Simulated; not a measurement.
**Band-structure calculation, with input and output: LiTaO₃**

- system: LiTaO₃ (R3c, 10 atoms in the cell)
- method: DFT, LDA, plane waves, PAW, no spin polarisation

The structure was built on a prototype by a generator; it need not be a known phase. The geometry comes from this level: r2SCAN. Figures and captions count atoms from 1; the log counts them from 0 in places.

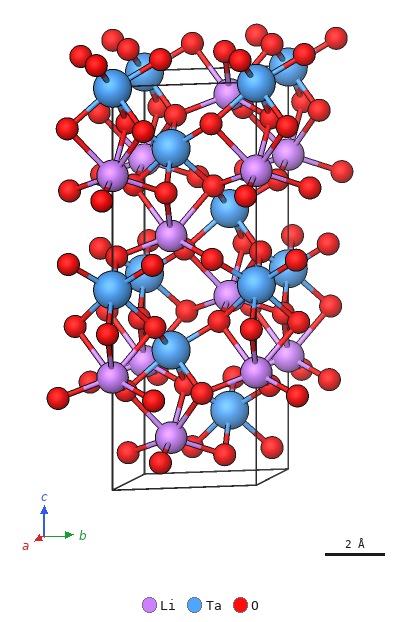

**Figure 1.** The input geometry (ball-and-stick view of the cell 3 times as large as that of the calculation, set on its symmetry axes, seen slightly off an axis; bonded neighbours outside the cell are drawn too). Near neighbours in the crystal (not all of them lie inside the picture): Li has 6 O at 2.04 to 2.28 Å; Ta has 6 O at 1.91 to 2.07 Å; O has 2 Li at 2.04 to 2.28 Å and 2 Ta at 1.91 to 2.07 Å.

### Results in brief

```json
{"quantity": "outcome", "value": "converged"}
{"quantity": "space group (tolerance 0.01 Å)", "value": "R3c (161)"}
{"quantity": "electrons treated", "value": "68"}
{"quantity": "free energy", "value": "−23112.7826 eV"}
{"quantity": "Fermi energy", "value": "7.374 eV"}
{"quantity": "gap on the k-point mesh", "value": "3.79 eV"}
{"quantity": "pressure", "value": "−5.87 GPa"}
{"quantity": "largest force (length of the vector)", "value": "0.139 eV/Å"}
{"quantity": "hardware", "value": "4 threads of AMD EPYC (Zen 3), 192 GiB of memory available, shared host"}
{"quantity": "wall time", "value": "3.8 s (CPU time 14 s)"}
{"quantity": "peak memory", "value": "0.48 GiB"}
```

### Remarks

Spin–orbit coupling is left out, which matters for Ta. The cell is under a tension of 5.9 GPa at this level, so it is not at its equilibrium volume.

### Input file
```yaml
crystal:
  lattice:
    - [2.5682678655, 1.4827901435, 4.6000710368]
    - [-2.5682678655, 1.4827901435, 4.6000710368]
    - [0.0, -2.9655802869, 4.6000710369]
  atoms:
    - { symbol: Li, position: [0.7795157861, 0.7795157861, 0.7795157861] }
    - { symbol: Li, position: [0.2795157861, 0.2795157861, 0.2795157861] }
    - { symbol: Ta, position: [0.4964691515, 0.4964691515, 0.4964691515] }
    - { symbol: Ta, position: [0.9964691515, 0.9964691515, -0.0035308485] }
    - { symbol: O, position: [0.6124853156, 0.2216737607, 0.861855986] }
    - { symbol: O, position: [0.861855986, 0.6124853156, 0.2216737607] }
    - { symbol: O, position: [0.1124853156, 0.361855986, 0.7216737607] }
    - { symbol: O, position: [0.2216737607, 0.861855986, 0.6124853156] }
    - { symbol: O, position: [0.7216737607, 0.1124853156, 0.361855986] }
    - { symbol: O, position: [0.361855986, 0.7216737607, 0.1124853156] }
kpoints:
  mp_grid: { grid: [6, 6, 6] }
  band_path:
    path:
      - [0.0, 0.0, 0.0]
      - [-0.5, -0.5, -0.5]
      - [-0.5, -0.235935687, -0.764064313]
      - [-0.235935687, 0.235935687, -0.5]
      - [0.0, 0.0, -0.5]
      - [0.0, 0.3679678435, -0.3679678435]
      - [-0.3679678435, 0.0, -0.6320321565]
      - [-0.5, 0.0, -0.5]
      - [0.145833, 0.145833, 0.177083]
    npoints: 1
hamiltonian:
  xc: lda
scf:
  occupations: { method: fixed }
  n_extra_bands: 6
output:
  forces: true
  stress: true
  eigenvalues: true
```

Launch command:
```bash
dft run input.yaml --threads 4 --pin off --max-ram 7372MiB --backend cpu --events-out ev --progress --plain --runs-dir out
```

### The program's output
```
scf.n_extra_bands = 6 over 34 filled bands (N_el = 68.0): the run solves 40 bands
Engine: dft, x86_64-unknown-linux-gnu
Pseudopotentials: kind: paw
Pseudopotential: Li, paw, valence charge 3, recommended cutoff 420 eV (normal), Li.paw
Pseudopotential: Ta, paw, valence charge 13, recommended cutoff 420 eV (normal), Ta.paw
Pseudopotential: O, paw, valence charge 6, recommended cutoff 420 eV (normal), O.paw
Functional definition: SPW92
  exchange = slater_x
  correlation = pw_c
Crystal: 10 atoms, lattice volume = 105.108 Å³
Basis set: ecut = 420 eV, 2079 PW (Γ)
Bands: 40, of which v1, the nominal top of the filled ones, is band 34 counted from 1 (33 counted from 0)
Symmetry: 6 space group operations
Space group: R3c (ITA 161), of the structure as read, at distance tolerance 4.7e-5 Å
k-points: 32 of 216 (time reversal used)
Non-local potential: Li, projectors of the file, l = 0: 3, l = 1: 2, l = 2: 1
Non-local potential: Ta, projectors of the file, l = 0: 3, l = 1: 2, l = 2: 2, l = 3: 1
Non-local potential: O, projectors of the file, l = 0: 2, l = 1: 2, l = 2: 1
PAW form: soft (Blöchl's): semilocal exchange-correlation on the pseudo side does not see the compensation charge
PAW frozen core: Ta, regenerated for the run's functional, and the local potential with it (the file was generated under x = pbe(κ = 0.804, μ = 0.2195149727645171), c = pbe(β = 0.06672455060314922))
PAW frozen core: O, regenerated for the run's functional, and the local potential with it (the file was generated under x = pbe(κ = 0.804, μ = 0.2195149727645171), c = pbe(β = 0.06672455060314922))
PAW one-centre angular grid: Li, 110 points (default); XC on 64 Gauss nodes
PAW one-centre angular grid: Ta, 590 points (default); XC on 64 Gauss nodes
PAW one-centre angular grid: O, 110 points (default); XC on 64 Gauss nodes
Initial density: superposition of atomic densities (neutral atoms: chi_scale 0, normalization atom), corrected by the library's trained network
Initial wavefunctions: pseudopotential atomic-orbital guess
Functional: x = slater, c = lda
SCF iter   1: F=—  HF=-23112.891013 eV  |F-HF|=—  |Δ(HF+E_count)|=         —  Δρ=2.06e-2  dr2=4.26e-1  ethr=1.77e-3  ⟨swp⟩=5.0  Hψ=4761  notcnv=0  defer=125
preconditioner: auto → Resta (q_TF=auto, 2.537 Å⁻¹)  ε∞=6.6  [insulator: Δε(μ)=3.497 eV  Ē_g=10.584 eV  n_scr=26 (ndim 8)  ℏωp=25.1 eV  f_vac=0.018  ε∞_Penn≈6.6]
SCF iter   2: F=—  HF=-23112.789086 eV  |F-HF|=—  |Δ(HF+E_count)|=   1.02e-1  Δρ=6.05e-3  dr2=1.64e-2  ethr=6.26e-4  ⟨swp⟩=2.0  Hψ=2181  notcnv=0  defer=126
SCF iter   3: F=—  HF=-23112.783813 eV  |F-HF|=—  |Δ(HF+E_count)|=   5.27e-3  Δρ=2.36e-3  dr2=3.09e-3  ethr=2.41e-5  ⟨swp⟩=2.0  Hψ=2150  notcnv=0  defer=127
SCF iter   4: F=—  HF=-23112.782653 eV  |F-HF|=—  |Δ(HF+E_count)|=   1.16e-3  Δρ=5.07e-4  dr2=2.20e-4  ethr=4.55e-6  ⟨swp⟩=2.0  Hψ=2316  notcnv=0  defer=127
SCF iter   5: F=—  HF=-23112.782614 eV  |F-HF|=—  |Δ(HF+E_count)|=   3.90e-5  Δρ=6.71e-5  dr2=7.51e-6  ethr=3.24e-7  ⟨swp⟩=2.4  Hψ=2273  notcnv=0  defer=53
SCF iter   6: F=—  HF=-23112.782611 eV  |F-HF|=—  |Δ(HF+E_count)|=   3.26e-6  Δρ=1.80e-5  dr2=4.94e-7  ethr=1.10e-8  ⟨swp⟩=2.7  Hψ=2046  notcnv=0  defer=53
SCF iter   7: F=-23112.782611 eV  HF=-23112.782611 eV  |F-HF|=2.14e-9  |Δ(HF+E_count)|=   2.68e-8  Δρ=3.75e-6  dr2=1.78e-8  ethr=1.47e-10  ⟨swp⟩=11.7  Hψ=5555  notcnv=0
SCF 1 converged in 7 iterations: F = -23112.782611 eV  dr2 = 1.78e-8
  greatest PAW one-centre occupation: 1.000 electrons in one spin orbital (limit 2), on the Ta atom at site 3 (counted from 0), in its partial waves of l = 0
```

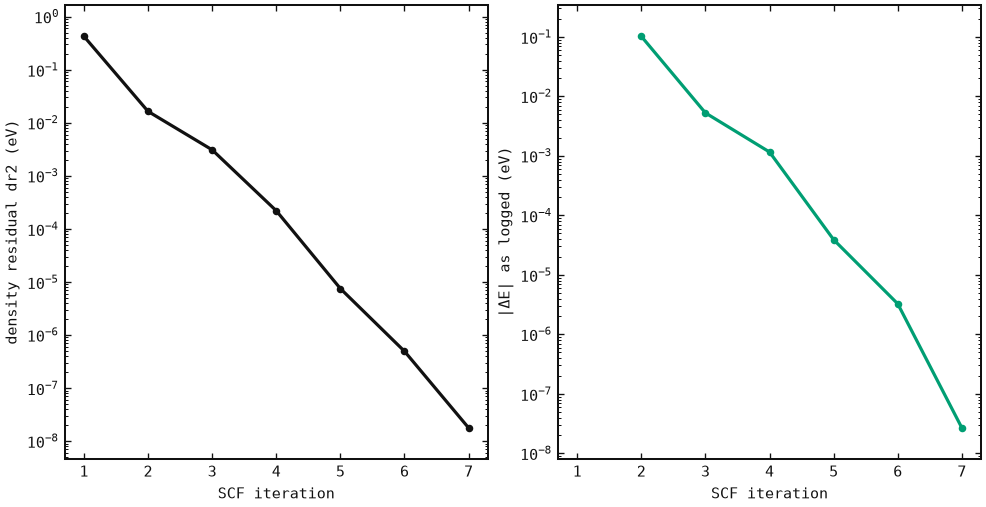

**Figure 2.** Convergence of the self-consistent field: density residual dr2 and size of the energy change against the SCF iteration. The residual falls at every step.

```
NSCF: frozen V_eff on 9 k-points
SCF converged after 7 iterations
Free energy (F): -23112.782611 eV
Harris-Foulkes:  -23112.782611 eV  (|F-HF|=2.14e-9)
Internal energy: -23112.782611 eV  (E = F + TS)
E sigma→0 (E₀):  -23112.782611 eV
Fermi energy:    7.373933 eV
--- Per-component energies (eV) ---
  E_band       = -602.972154
  E_kinetic    = 1817.149115
  E_local      = -3978.584269  (includes V_loc(G=0)·N_el)
  E_nonlocal   = 273.785499
  E_hartree    = 1379.643581
  E_xc         = -888.608320
  E_vxc        = -993.502758  (∫ρ·V_xc dr)
  E_paw        = -17218.749761  (= ΣΔE_a)
  E_vpaw       = -481.122277  (= ΣTr[D̂ρ^β])
  E_aug_tail   = 0.015470  (compensation charges beyond the density's cutoff)
  E_ewald      = -4498.533260
  E_core_change = 1.099334  (= ΣΔE_core)
  E_smearing   = -0.000000  (= −TS)
  E_closure    = -0.000000  (closes the sum)
  Σ components = -23112.782611   (vs F -23112.782611, Δ=0.00e0)
--- Forces (eV/Å), atoms counted from 1 ---
  atom   1  Li     0.00000000     0.00000000     0.00471603
  atom   2  Li     0.00000000     0.00000000     0.00471603
  atom   3  Ta     0.00000000    -0.00000000    -0.08754198
  atom   4  Ta    -0.00000000    -0.00000000    -0.08754198
  atom   5  O      0.05730131     0.12376504     0.02760102
  atom   6  O     -0.13583432    -0.01225813     0.02760102
  atom   7  O      0.13583432    -0.01225813     0.02760102
  atom   8  O      0.07853301    -0.11150691     0.02760102
  atom   9  O     -0.05730131     0.12376504     0.02760102
  atom  10  O     -0.07853301    -0.11150691     0.02760102
  max |Σ_I F_I| component: 4.58e-5 eV/Å
--- Stress (GPa, compression-positive) ---
       -5.905337       0.000000       0.000000
       -0.000000      -5.905337       0.000000
        0.000000       0.000000      -5.802964
  P = ⅓ Tr σ = -5.8712 GPa (-58.712 kbar)
--- Band table (eV; the first three rows and the last of 32) ---
  k-point 0: bands = ["-59.4309", "-59.4264", "-34.0480", "-34.0445", "-26.1241", "-26.1241", "-26.0902", "-26.0105", "-26.0105", "-25.9549", "-9.7625", "-8.8229", "-8.8229", "-7.8204", "-7.6489", "-7.6489", "2.5792", "2.6724", "2.6724", "3.0053", "3.0053", "3.3025", "5.0312", "5.0312", "5.1963", "6.0268", "6.5660", "6.6997", "6.6997", "6.8751", "6.8751", "6.9945", "7.3542", "7.3542", "11.1620", "11.1620", "11.5159", "13.2126", "13.2126", "13.7649"]
  k-point 1: bands = ["-59.4306", "-59.4267", "-34.0478", "-34.0448", "-26.1175", "-26.1168", "-26.0810", "-26.0189", "-26.0184", "-25.9639", "-9.6402", "-8.7617", "-8.7575", "-7.9117", "-7.7845", "-7.7436", "2.6383", "2.7834", "2.8569", "3.0876", "3.2157", "3.5132", "4.7522", "4.9213", "4.9727", "5.9842", "6.3693", "6.4589", "6.6470", "6.7910", "6.9947", "7.0518", "7.2116", "7.2856", "11.2915", "11.3153", "11.6638", "13.2246", "13.3084", "13.5484"]
  k-point 2: bands = ["-59.4298", "-59.4275", "-34.0472", "-34.0454", "-26.0985", "-26.0966", "-26.0562", "-26.0413", "-26.0398", "-25.9887", "-9.2976", "-8.6012", "-8.5766", "-8.2415", "-8.0418", "-7.9837", "2.9037", "3.0554", "3.1875", "3.5111", "3.7451", "3.9660", "4.1921", "4.4866", "4.6238", "5.4633", "5.7187", "5.9147", "6.7742", "6.8892", "6.9348", "7.0305", "7.1536", "7.2663", "11.5785", "11.7065", "12.1696", "12.8762", "13.1952", "13.2210"]
  k-point 31: bands = ["-59.4286", "-59.4286", "-34.0463", "-34.0463", "-26.0680", "-26.0680", "-26.0680", "-26.0680", "-26.0242", "-26.0242", "-8.8769", "-8.8769", "-8.2737", "-8.2737", "-8.2737", "-8.2737", "3.6803", "3.6803", "3.6803", "3.6803", "3.7651", "3.7651", "4.6203", "4.6203", "4.6203", "4.6203", "4.7379", "4.7379", "6.6435", "6.6435", "7.0753", "7.0753", "7.0753", "7.0753", "12.5380", "12.5380", "12.8312", "12.8312", "12.8312", "12.8312"]
```

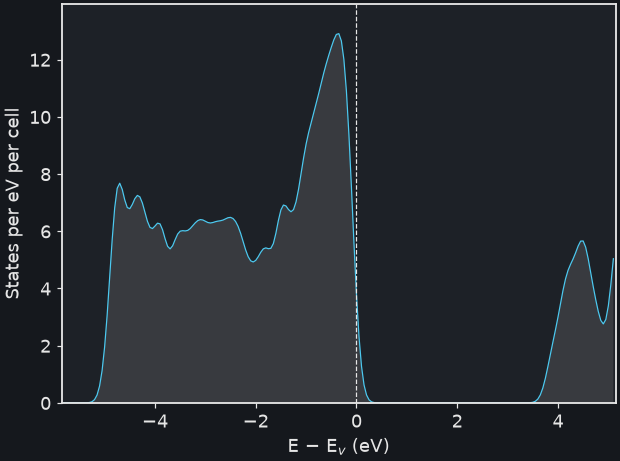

**Figure 3.** Density of states (the curve is built from the levels of the k mesh with Gaussians 0.3 eV wide, which also blur the band edges), with energies from the valence-band top. There is a gap of 3.79 eV on the k-point mesh. Small ripples come from the finite k-point mesh.

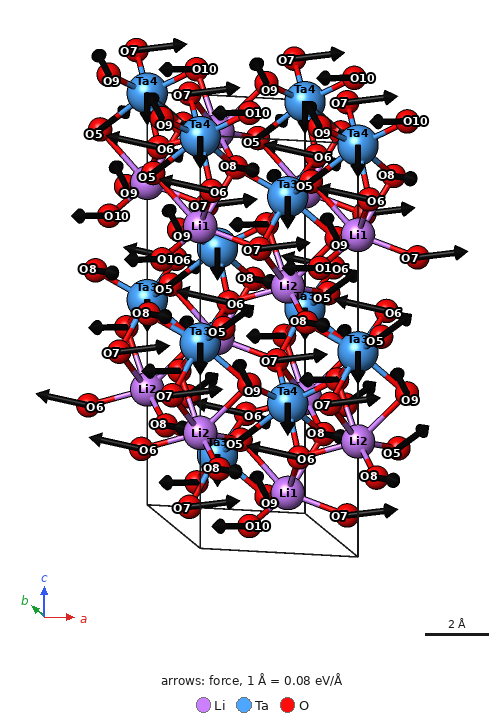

**Figure 4.** Forces on the atoms as black arrows (ball-and-stick view of the cell 3 times as large as that of the calculation, set on its symmetry axes, seen slightly off an axis; bonded neighbours outside the cell are drawn too; atoms are numbered from 1 in the order of the input); the smallest are left out. The largest act on all 6 O atoms (0.14 eV/Å); Ta3, Ta4 (0.09 eV/Å). The geometry is not a stationary point of this energy.
